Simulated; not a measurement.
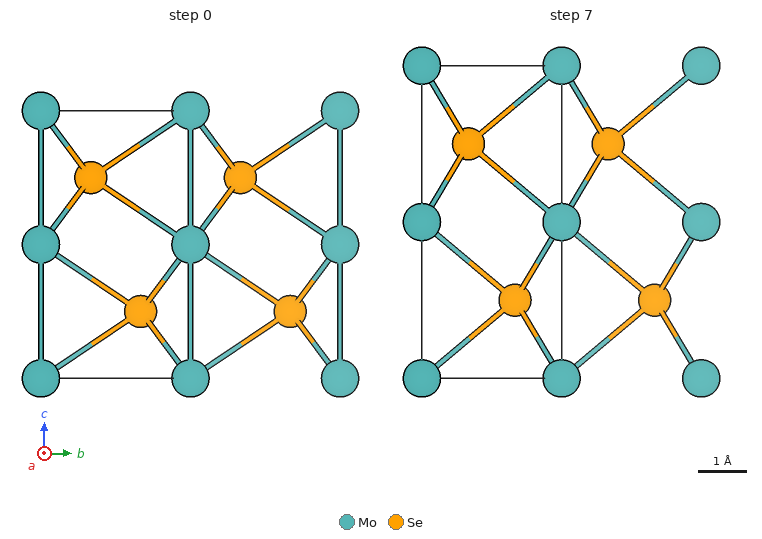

The structure of solid MoSe (built on the nickel arsenide type) (coarse preliminary run) before (left) and after (right) a relaxation, at one scale.

Style: ball-and-stick. Shown: the cell of the calculation, repeated 1 × 2 × 1 with one cell outlined, along the a axis.

These are results of an electronic-structure code, DFT PBEsol, scalar-relativistic, plane waves, PAW, not measurements.

Input file:
```yaml
crystal:
  lattice:
    - [3.6310508083, 0.0, 0.0]
    - [-1.8155254042, 3.1445822425, 0.0]
    - [0.0, 0.0, 5.6281287529]
  atoms:
    - { symbol: Mo, position: [0.0, 0.0, 0.0], spin: 0.21 }
    - { symbol: Mo, position: [0.0, 0.0, 0.5], spin: 0.21 }
    - { symbol: Se, position: [0.3333333333, 0.6666666667, 0.25] }
    - { symbol: Se, position: [0.6666666667, 0.3333333333, 0.75] }
basis:
  ecutwfc: 420
kpoints:
  mp_grid: { grid: [6, 6, 4] }
hamiltonian:
  xc: pbesol
scf:
  occupations: { method: gaussian, width: 0.1 }
output:
  forces: true
  stress: true
  eigenvalues: true
  populations: true
magnetization:
  spin_polarized: true
relax:
  adjacent_minimum: "off"
  f_tol: 0.05
  max_steps: 80
  cell: { stress_tol: 0.5 }
```

Run as
```bash
dft run input.yaml --threads 1 --pin off --max-ram 2560MiB --backend cpu --events-out ev --progress --plain --runs-dir out
```

### What changed between the two?

Over 5 accepted moves (7 points after the start) the energy falls by 175 meV per atom. All forces vanish by symmetry, so only the cell relaxes. Pressure: 12.71 GPa at the start and 0.19 GPa at the end. The line search rejected the trial step at point 5 of the run, counted from 0. The SCF was repeated once at an unchanged geometry on a basis and grid sized afresh for the cell, which shifted the energy by 1.5 meV per atom at most. The atoms keep their places relative to the cell (all moves are under 0.005 Å). The drawn cell changes as follows: a = b 3.631 → 3.390 Å (−6.6 %), c 5.628 → 6.574 Å (+16.8 %); the volume changes by +1.8 %. Near-neighbour distances that change, for instance: Mo1–Mo2 2.814 → 3.287 Å, Mo1–Se3 2.525 → 2.556 Å. Among the angles between lasting bonds that change: Mo1–Se3–Mo2 67.7° → 80.0°, Se3–Mo1–Se4 88.0° → 96.9°, Mo1–Se3–Mo1 92.0° → 83.1°. The space group stays P6_3/mmc (No. 194). The program noted that the starting moments weren't kept.

Time and hardware: a run of the PBEsol cell relaxation behind this (4 atoms in its input) took 1.8 min on one thread of AMD EPYC (Zen 3), with a peak memory of 0.44 GiB. The host was shared, so the time is rough. The program was a development build.
